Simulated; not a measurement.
This input was run:

```
crystal:
  lattice:
    - [2.0673427, 2.0673427, 0.0]
    - [-2.0673427, 2.0673427, 0.0]
    - [0.0, 0.0, 4.1346854]
  symmetry: { detect: false, time_reversal: true }
  atoms:
    - { symbol: Cu, position: [0.0, 0.0, 0.0], spin: 1.0 }
    - { symbol: Cu, position: [0.5, 0.5, 0.5], spin: 1.0 }
    - { symbol: O, position: [0.0, 0.0, 0.5] }
    - { symbol: O, position: [0.5, 0.5, 0.0] }
kpoints:
  mp_grid: { grid: [7, 7, 5], shift: [0, 0, 0] }
magnetization:
  spin_polarized: true
scf:
  occupations: { method: gaussian, width: 0.0389 }
  lower_state_search: "off"
  max_iter: 200
hamiltonian:
  pseudopotentials: { kind: paw }
  xc: r2scan
  hubbard:
    sites: [{ species: Cu, l: d, u_eff: 4.42 }]
    projectors: all-electron-ortho-atomic
basis:
  ecutwfc: 500
  fft_grid_basis: typed
output:
  forces: true
  stress: true
  eigenvalues: true
  bader: true
  populations: true
  elf: true
  write_potential: true
  volumetric_format: npy
  dos:
    e_range: [-12, 8]
    de: 0.05
    projected: { site_lists: { Cu: [Cu], O: [O] } }
checkpoint:
  read: saved_state
```

What Bader charges does it give?

The Bader charges are Cu from +1.12 to +1.19 e and O −1.16 e. Electrons move from Cu to O, 2.3 e a cell. O has the largest basins, 9.5 Å³ on average, and Cu the smallest, 8.1 Å³.

This magnetic state lies 13 meV an atom above the lowest one found. The structure was built from a prototype or by substitution, so it need not be a known phase. The cell is at 13 GPa in this functional.

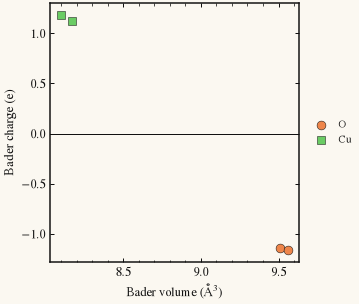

Bader charges of the atoms (positive: electrons lost), against the volumes of their basins.

Source: calculation with the program.

Cost: the run behind this (4 atoms in its input) needed 3.2 min on one thread (processor not recorded). The program was a development build.
